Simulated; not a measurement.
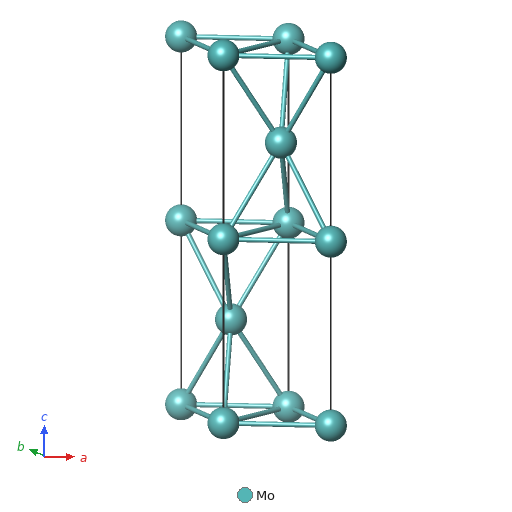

System: Mo, space group P6_3/mmc (No. 194). The picture shows the conventional cell.

Structure:
```xyz
4
Lattice="2.7489 0.0000 0.0000 -1.3744 2.3806 0.0000 0.0000 0.0000 9.5203" Properties=species:S:1:pos:R:3 pbc="T T T"
Mo    2.7489    0.0000    0.0000
Mo    2.7489    0.0000    4.7601
Mo    0.0000    1.5871    2.3801
Mo    1.3744    0.7935    7.1402
```

Calculation: plane-wave DFT, scalar-relativistic PAW made under PBE with cores redone for the functional, no dispersion; the given relaxed cell is scaled uniformly, energy at zero smearing counts from the unscaled cell, pressure at the given Fermi-Dirac smearing is positive in compression. Level: PBEsol, no spin polarisation.

- wave cutoff: 420 eV
- smearing width: 0.1 eV
- k mesh: 15×15×4

V(given) is 15.58 Å³/atom.

Describe the result: the energy change per atom against V/V(given). The V/V(given) takes the values 0.88, 0.92, 0.96, 1.00, 1.04, 1.08, 1.12.

A third-order Birch–Murnaghan fit gives V0 = 15.56 Å³/atom, B0 = 258 GPa and B′ = 4.0. The energy change per atom is 221 meV at V/V(given) 0.88 and 151 meV at 1.12; the lowest computed point is at V/V(given) 1.00 (0 meV).

```json
{"V/V(given)": "0.88", "energy change per atom (meV)": "221"}
{"V/V(given)": "0.92", "energy change per atom (meV)": "91"}
{"V/V(given)": "0.96", "energy change per atom (meV)": "21"}
{"V/V(given)": "1.00", "energy change per atom (meV)": "0"}
{"V/V(given)": "1.04", "energy change per atom (meV)": "20"}
{"V/V(given)": "1.08", "energy change per atom (meV)": "72"}
{"V/V(given)": "1.12", "energy change per atom (meV)": "151"}
```

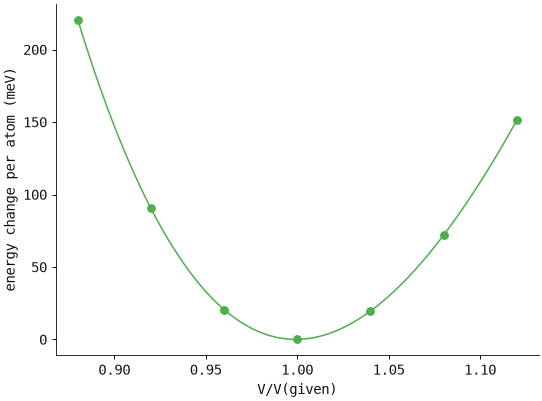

Run times: 7 timed runs behind this (PBEsol equation of state; inputs of 4 atoms) took 3 to 5.5 s of wall time each (median 3.5 s), on 2 threads of Arm Neoverse V1. Launch command: `dft run input.yaml --threads 2 --pin off --max-ram 5120MiB --backend cpu --events-out ev --progress --plain --runs-dir out`. The hosts were shared, so the times are rough. The program was a development build.
